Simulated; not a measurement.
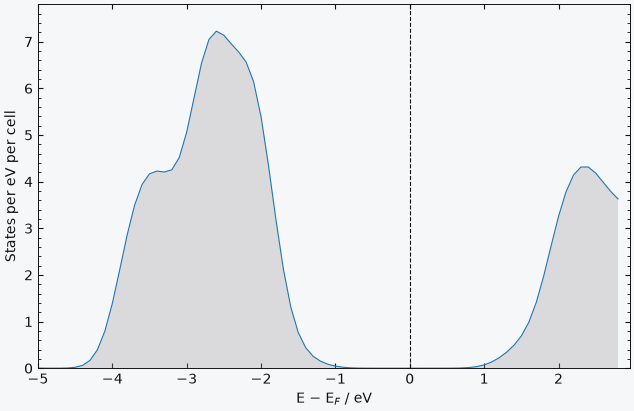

Density of states. Energies are counted from the Fermi level. The DOS curve is built from the levels of the k mesh with Gaussians 0.55 eV wide, which also blur the band edges; ripples of that width can come from the mesh.

System: CaSe (wurtzite type before relaxing), space group P6_3/mmc, 4 atoms in the cell, relaxed with r2SCAN.

```
Ca Se
1.0
     5.00560    0.00000    0.00000
    -2.50280    4.33497    0.00000
     0.00000    0.00000    5.87573
Ca Se
2 2
Direct
  0.33333 0.66667 0.93750
  0.66667 0.33333 0.43750
  0.33333 0.66667 0.43750
  0.66667 0.33333 0.93750
```

PBE, built-in PAW set, no spin polarisation, no spin-orbit coupling, 6×6×4 k mesh, 420 eV cutoff, Fermi-Dirac smearing of 0.02 eV.

> Is there a gap at the Fermi level, and how wide?

There is a gap; over the k points computed it is 2.45 eV (indirect; the smallest direct gap on the k mesh is 2.58 eV).

> Where is the tallest peak of the filled states in the window?

Within the window shown, the tallest peak of the filled states lies 1.4 eV under the valence-band top, at about 7.2 states per eV and cell.

Spin-orbit coupling is left out, which matters for Se. LDA, GGA and most meta-GGA functionals understate gaps. The usual form of CaSe is rocksalt.

Time and hardware: the PBE band structure behind this (4 atoms in its input) took 6.6 s of wall time on 2 threads of Arm Neoverse V2. Command: `dft run input.yaml --threads 2 --pin off --max-ram 2211MiB --backend cpu --events-out ev --progress --plain --runs-dir out`. The host was shared, and the program was a development build.
